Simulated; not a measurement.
BN: geometry relaxation (part 1 of 2)

The run: geometry relaxation of BN (2 atoms in the cell). Method and program: DFT, PBE, PAW with the program's default frozen-core files, scalar-relativistic, no spin polarisation.

The structure was built on a prototype by a generator; it need not be a known phase. It belongs to a series of runs on one base structure; here: cell relaxed at zero pressure.

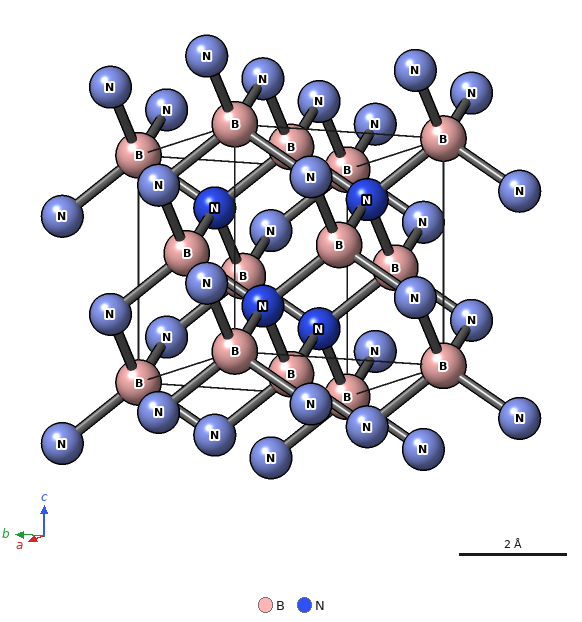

Figure 1. The input geometry (ball-and-stick view of the cell 4 times as large as that of the calculation, set on its symmetry axes, seen at an oblique angle; neighbours outside the cell are drawn fainter).

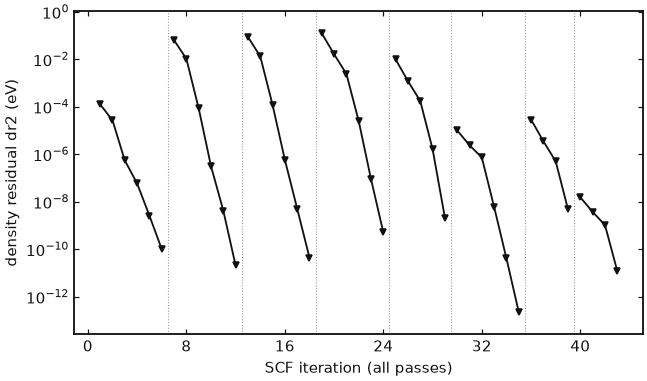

Figure 2. Convergence of the self-consistent field: density residual dr2 against the SCF iteration. The dotted lines part the SCF passes of the relaxation: geometry steps, rejected trials and re-solves on a re-selected basis. The 8 passes take 4 to 6 iterations each, 43 in all.

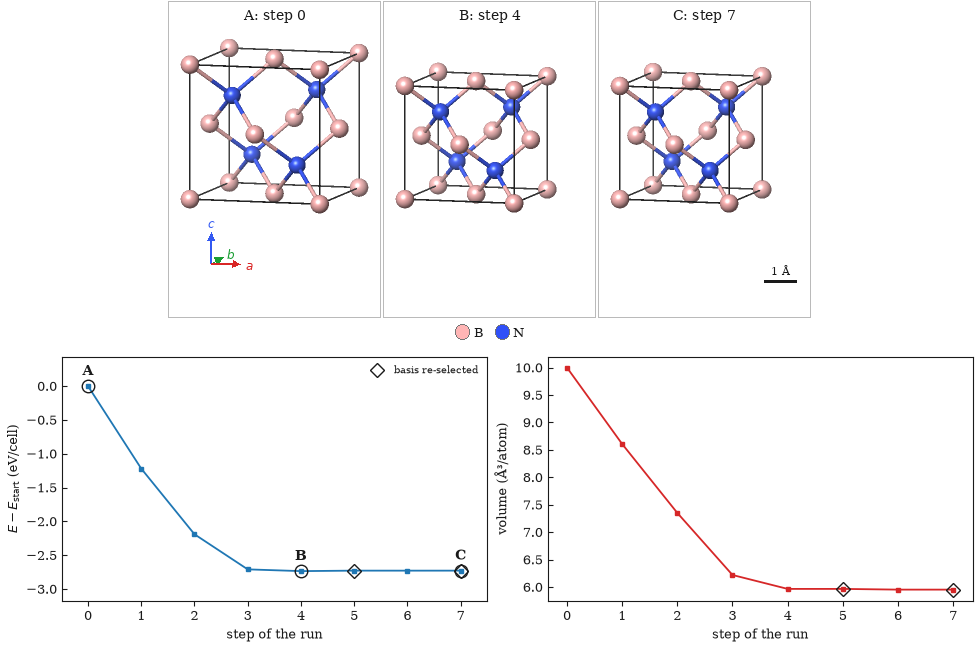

Figure 3. Frames of the relaxation (ball-and-stick view of the cell 4 times as large as that of the calculation, set on its symmetry axes, seen slightly off an axis) above the curves, on which the letters mark them (the first geometry is step 0 here and step 1 in the log).

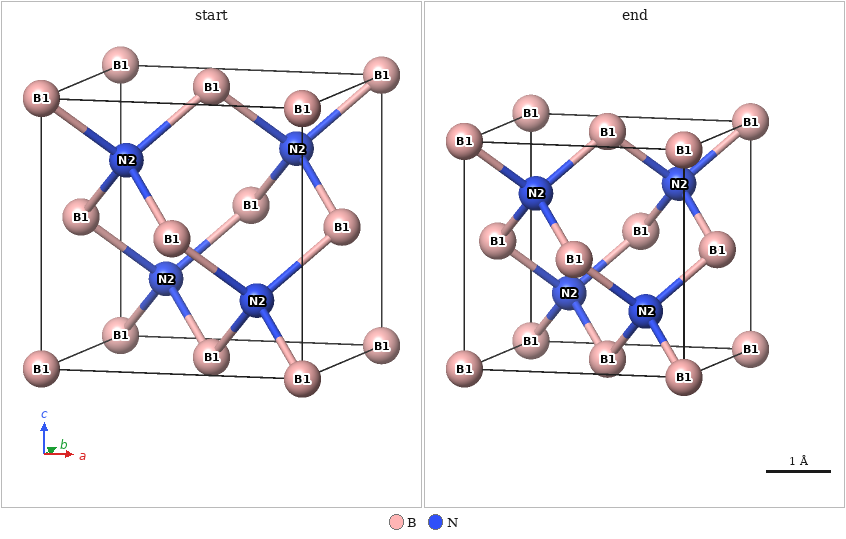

Figure 4. Before (left) and after (right) the relaxation, at one scale (ball-and-stick view of the cell 4 times as large as that of the calculation, set on its symmetry axes, seen slightly off an axis). The atoms keep their places relative to the cell (all moves are under 0.005 Å). Cell: a = b = c 4.309 → 3.625 Å (−15.9 %). Volume −40.5 %. Among the contacts that change: B1–N2 1.866 → 1.570 Å. The space group stays F-43m (No. 216). Over 5 geometry steps the energy falls by 2.729 eV per cell of the calculation. All forces vanish by symmetry, so only the cell relaxes. Pressure: −70.36 GPa at the start and −0.01 GPa at the end. The energy change given includes the shifts at the re-selections in mid-walk, which come without any move. A last SCF at the same geometry on a re-selected plane-wave basis shifts the energy by +0.2 meV per cell of the calculation. (Atoms are counted from 1 in the order of the input.)

These pictures come from the run below.

Input file
```yaml
crystal:
  lattice:
    - [0.0, 2.15443469, 2.15443469]
    - [2.15443469, 0.0, 2.15443469]
    - [2.15443469, 2.15443469, 0.0]
  atoms:
    - { symbol: B, position: [0.0, 0.0, 0.0] }
    - { symbol: "N", position: [0.25, 0.25, 0.25] }
kpoints:
  mp_grid: { grid: [15, 15, 15] }
scf:
  occupations: { method: fermi_dirac, width: 0.05 }
hamiltonian:
  xc: pbe
  pseudopotentials: { kind: paw }
output:
  forces: true
  stress: true
relax:
  f_tol: 0.005
  max_steps: 40
  cell: {}
```

Run as:
```bash
dft run input.yaml --threads 1 --pin off --max-ram 2048MiB --backend cpu --events-out ev --progress --plain --runs-dir out
```

The program's output
```
Engine: dft, x86_64-unknown-linux-gnu
Pseudopotentials: kind: paw
Pseudopotential: B, paw, valence charge 3, recommended cutoff 420 eV (normal), B.paw
Pseudopotential: N, paw, valence charge 5, recommended cutoff 420 eV (normal), N.paw
Functional definition: PBE
  parameter kappa = 0.804
  parameter beta = 0.06672455060314922
  exchange = pbe_x(kappa = kappa, mu = beta*pi^2/3)
  correlation = pbe_c(beta = beta)
Crystal: 2 atoms, lattice volume = 20.000 Å³
Basis set: ecut = 420 eV, 387 PW (Γ), exchange–correlation on 48×48×48 points (8 copies of the dense FFT grid, shifted against one another)
Bands: 8, of which v1, the nominal top of the filled ones, is band 4 counted from 1 (3 counted from 0)
Symmetry: 24 space group operations
Space group: F-43m (ITA 216), of the structure as read, at distance tolerance 2.7e-5 Å
k-points: 120 of 3375 (time reversal used)
Non-local potential: B, projectors of the file, l = 0: 2, l = 1: 2, l = 2: 1
Non-local potential: N, projectors of the file, l = 0: 2, l = 1: 2, l = 2: 1
PAW form: soft (Blöchl's): semilocal exchange-correlation on the pseudo side does not see the compensation charge
PAW one-centre angular grid: B, 110 points (default); XC on 64 Gauss nodes
PAW one-centre angular grid: N, 110 points (default); XC on 64 Gauss nodes
Initial density: superposition of atomic densities (neutral atoms: chi_scale 0, normalization atom), corrected by the library's trained network
Initial wavefunctions: pseudopotential atomic-orbital guess
Functional: x = pbe(κ = 0.804, μ = 0.2195149727645171), c = pbe(β = 0.06672455060314922)
SCF iter   1: F=—  HF=-539.547597 eV  |F-HF|=—  |Δ(HF+E_count)|=         —  Δρ=1.55e-3  dr2=1.26e-4  ethr=1.77e-3  ⟨swp⟩=4.3  Hψ=6018  notcnv=0
preconditioner: auto → none  [insulator: Δε(μ)=3.124 eV  Ē_g=13.507 eV  σ=0.050 eV  W_gap=1.00  n_scr=0 (ndim 8)  ℏωp=23.5 eV  f_vac=0.000  D(μ)=0.00/eV (n_scr^D=0)  ε∞_Penn≈4.0]
SCF iter   2: F=—  HF=-539.547320 eV  |F-HF|=—  |Δ(HF+E_count)|=   2.77e-4  Δρ=7.81e-4  dr2=2.70e-5  ethr=1.58e-6  ⟨swp⟩=2.0  Hψ=2386  notcnv=0
SCF iter   3: F=—  HF=-539.547439 eV  |F-HF|=—  |Δ(HF+E_count)|=   1.19e-4  Δρ=7.65e-5  dr2=5.47e-7  ethr=3.37e-7  ⟨swp⟩=2.1  Hψ=1382  notcnv=0
iter 4 did not close the SCF: its close was put off for the readings that it lacked (scf_convergence_deferred on its scf_iter line)
SCF iter   4: F=-539.547440 eV  HF=-539.547440 eV  |F-HF|=2.43e-8  |Δ(HF+E_count)|=   1.07e-6  Δρ=1.97e-5  dr2=5.91e-8  ethr=6.83e-9  ⟨swp⟩=2.5  Hψ=1477  notcnv=0
iter 5 did not close the SCF: its close was put off for the readings that it lacked (scf_convergence_deferred on its scf_iter line)
SCF iter   5: F=-539.547440 eV  HF=-539.547440 eV  |F-HF|=6.75e-10  |Δ(HF+E_count)|=   3.15e-8  Δρ=4.34e-6  dr2=2.59e-9  ethr=7.38e-10  ⟨swp⟩=2.6  Hψ=1480  notcnv=0
SCF iter   6: F=-539.547440 eV  HF=-539.547440 eV  |F-HF|=2.99e-11  |Δ(HF+E_count)|=  3.43e-10  Δρ=8.94e-7  dr2=1.01e-10  ethr=3.24e-11  ⟨swp⟩=1.8  Hψ=2566  notcnv=0
SCF 1 converged in 6 iterations: F = -539.547440 eV  dr2 = 1.01e-10
  greatest PAW one-centre occupation: 0.774 electrons in one spin orbital (limit 2), on the N atom at site 1 (counted from 0), in its partial waves of l = 0
relax step   1: F+E_penalty+E_count = -539.54743966 eV  Δ(F+E_penalty+E_count) = +0.000e0 eV  max|allowed force component| = 4.718e-16 eV/Å  Δτ_max = 0.0000 Å  P = -70.364 GPa  Ω = 20.000 Å³  (6 SCF iters, dr2 threshold 1.00e-7 eV, accepted)
Crystal: 2 atoms, lattice volume = 17.215 Å³
Basis set: ecut = 420 eV, 331 PW (Γ), exchange–correlation on 48×48×48 points (8 copies of the dense FFT grid, shifted against one another)
Initial density: handed on by an earlier stage of this run
Initial wavefunctions: those handed on with the density
iter 1 solved again at ethr=7.99e-4 eV; its pass at ethr=3.10e-3 eV (dr2=6.39e-2 eV) is discarded
SCF iter   1: F=—  HF=-540.783530 eV  |F-HF|=—  |Δ(HF+E_count)|=         —  Δρ=1.90e-2  dr2=6.40e-2  ethr=7.99e-4  ⟨swp⟩=1.0  Hψ=7520  notcnv=0
preconditioner: auto → none  [insulator: Δε(μ)=4.147 eV  Ē_g=15.160 eV  σ=0.050 eV  W_gap=1.00  n_scr=0 (ndim 8)  ℏωp=25.3 eV  f_vac=0.000  D(μ)=0.00/eV (n_scr^D=0)  ε∞_Penn≈3.8]
SCF iter   2: F=—  HF=-540.768997 eV  |F-HF|=—  |Δ(HF+E_count)|=   1.45e-2  Δρ=7.55e-3  dr2=1.06e-2  ethr=7.99e-4  ⟨swp⟩=2.0  Hψ=1413  notcnv=0
SCF iter   3: F=—  HF=-540.767116 eV  |F-HF|=—  |Δ(HF+E_count)|=   1.88e-3  Δρ=8.49e-4  dr2=8.67e-5  ethr=1.33e-4  ⟨swp⟩=3.0  Hψ=1920  notcnv=0
SCF iter   4: F=—  HF=-540.767165 eV  |F-HF|=—  |Δ(HF+E_count)|=   4.88e-5  Δρ=7.14e-5  dr2=3.19e-7  ethr=1.08e-6  ⟨swp⟩=2.2  Hψ=1459  notcnv=0
iter 5 did not close the SCF: its close was put off for the readings that it lacked (scf_convergence_deferred on its scf_iter line)
SCF iter   5: F=-540.767166 eV  HF=-540.767166 eV  |F-HF|=1.13e-8  |Δ(HF+E_count)|=   6.53e-7  Δρ=7.77e-6  dr2=4.23e-9  ethr=3.99e-9  ⟨swp⟩=2.2  Hψ=1373  notcnv=0
SCF iter   6: F=-540.767166 eV  HF=-540.767166 eV  |F-HF|=7.28e-12  |Δ(HF+E_count)|=   1.31e-8  Δρ=4.46e-7  dr2=2.07e-11  ethr=5.29e-11  ⟨swp⟩=1.2  Hψ=2895  notcnv=0
SCF 2 converged in 6 iterations: F = -540.767166 eV  dr2 = 2.07e-11
  greatest PAW one-centre occupation: 0.771 electrons in one spin orbital (limit 2), on the N atom at site 1 (counted from 0), in its partial waves of l = 0
relax step   2: F+E_penalty+E_count = -540.76716558 eV  Δ(F+E_penalty+E_count) = -1.220e0 eV  max|allowed force component| = 2.336e-16 eV/Å  Δτ_max = 0.0000 Å  P = -67.335 GPa  Ω = 17.215 Å³  energy of the carried Pulay correction = +1.015e-2 eV  (6 SCF iters, dr2 threshold 2.00e-7 eV, accepted)
Crystal: 2 atoms, lattice volume = 14.702 Å³
Basis set: ecut = 420 eV, 283 PW (Γ), exchange–correlation on 48×48×48 points (8 copies of the dense FFT grid, shifted against one another)
iter 1 solved again at ethr=1.10e-3 eV; its pass at ethr=3.10e-3 eV (dr2=8.77e-2 eV) is discarded
SCF iter   1: F=—  HF=-541.763187 eV  |F-HF|=—  |Δ(HF+E_count)|=         —  Δρ=2.50e-2  dr2=8.79e-2  ethr=1.10e-3  ⟨swp⟩=1.0  Hψ=7598  notcnv=0
preconditioner: auto → none  [insulator: Δε(μ)=4.435 eV  Ē_g=17.075 eV  σ=0.050 eV  W_gap=1.00  n_scr=0 (ndim 8)  ℏωp=27.4 eV  f_vac=0.000  D(μ)=0.00/eV (n_scr^D=0)  ε∞_Penn≈3.6]
SCF iter   2: F=—  HF=-541.740615 eV  |F-HF|=—  |Δ(HF+E_count)|=   2.26e-2  Δρ=9.54e-3  dr2=1.34e-2  ethr=1.10e-3  ⟨swp⟩=2.5  Hψ=1593  notcnv=0
SCF iter   3: F=—  HF=-541.737850 eV  |F-HF|=—  |Δ(HF+E_count)|=   2.76e-3  Δρ=1.15e-3  dr2=1.22e-4  ethr=1.68e-4  ⟨swp⟩=3.0  Hψ=1920  notcnv=0
SCF iter   4: F=—  HF=-541.737915 eV  |F-HF|=—  |Δ(HF+E_count)|=   6.51e-5  Δρ=1.07e-4  dr2=5.89e-7  ethr=1.52e-6  ⟨swp⟩=2.0  Hψ=1440  notcnv=0
iter 5 did not close the SCF: its close was put off for the readings that it lacked (scf_convergence_deferred on its scf_iter line)
SCF iter   5: F=-541.737916 eV  HF=-541.737916 eV  |F-HF|=1.01e-8  |Δ(HF+E_count)|=   9.26e-7  Δρ=8.11e-6  dr2=5.17e-9  ethr=7.36e-9  ⟨swp⟩=2.2  Hψ=1371  notcnv=0
SCF iter   6: F=-541.737916 eV  HF=-541.737916 eV  |F-HF|=2.05e-12  |Δ(HF+E_count)|=   1.22e-8  Δρ=7.62e-7  dr2=4.42e-11  ethr=6.46e-11  ⟨swp⟩=1.2  Hψ=2900  notcnv=0
SCF 3 converged in 6 iterations: F = -541.737916 eV  dr2 = 4.42e-11
  greatest PAW one-centre occupation: 0.773 electrons in one spin orbital (limit 2), on the N atom at site 1 (counted from 0), in its partial waves of l = 0
relax step   3: F+E_penalty+E_count = -541.73791640 eV  Δ(F+E_penalty+E_count) = -9.708e-1 eV  max|allowed force component| = 3.469e-16 eV/Å  Δτ_max = 0.0000 Å  P = -52.090 GPa  Ω = 14.702 Å³  energy of the carried Pulay correction = +2.072e-2 eV  (6 SCF iters, dr2 threshold 2.00e-7 eV, accepted)
Crystal: 2 atoms, lattice volume = 12.439 Å³
Basis set: ecut = 420 eV, 259 PW (Γ), exchange–correlation on 48×48×48 points (8 copies of the dense FFT grid, shifted against one another)
iter 1 solved again at ethr=1.55e-3 eV; its pass at ethr=3.10e-3 eV (dr2=1.24e-1 eV) is discarded
```

Run time: the run behind this (2 atoms in its input) took 11 s of wall time on one thread of Intel Xeon 6975P-C (Granite Rapids), with a peak memory of 0.37 GiB. The host was shared, so the time is rough. The program was a development build.
